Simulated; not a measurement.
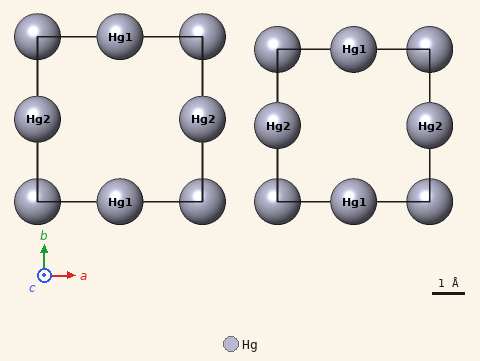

Two geometries of solid Hg (a generated structure, set up in Pm-3m) (coarse preliminary run), drawn at one scale. One is the start of a relaxation, the other its converged end. A spheres-only model of the cell of the calculation, seen along the c axis.

Method: DFT PBE, scalar-relativistic, plane waves, PAW. (plane-wave cutoff 420 eV; k-point mesh 4 × 4 × 4; occupations gaussian; smearing width 0.1 eV; no spin polarisation; cell and atoms relaxed; force threshold 0.04 eV/Å; at most 70 steps)

### Which one is relaxed?

The right one is the relaxed one. No atom moves by more than 0.005 Å relative to the cell. The volume changes by −21.5 %, with a = b = c 5.255 → 4.848 Å (−7.7 %). Among the contacts that change: Hg–Hg 3.716 → 3.428 Å. The space group stays Pm-3m (No. 221). After 3 accepted moves (5 points after the start) the energy has fallen by 57.2 meV per cell of the calculation. All forces vanish by symmetry, so only the cell relaxes. The pressure goes from −0.42 to 0.08 GPa. The line search rejected the trial step at point 3 of the run, counted from 0. The SCF was repeated once at an unchanged geometry on a basis and grid sized afresh for the cell, which shifted the energy by 5.0 meV per cell of the calculation at most.

Run time: the PBE cell relaxation behind this (3 atoms in its input) needed 15 s of wall time on one thread of Arm Neoverse V1, with a peak memory of 0.36 GiB. Command: `dft run input.yaml --threads 1 --pin off --max-ram 2560MiB --backend cpu --events-out ev --progress --plain --runs-dir out`. The host was shared, and the program was a development build.
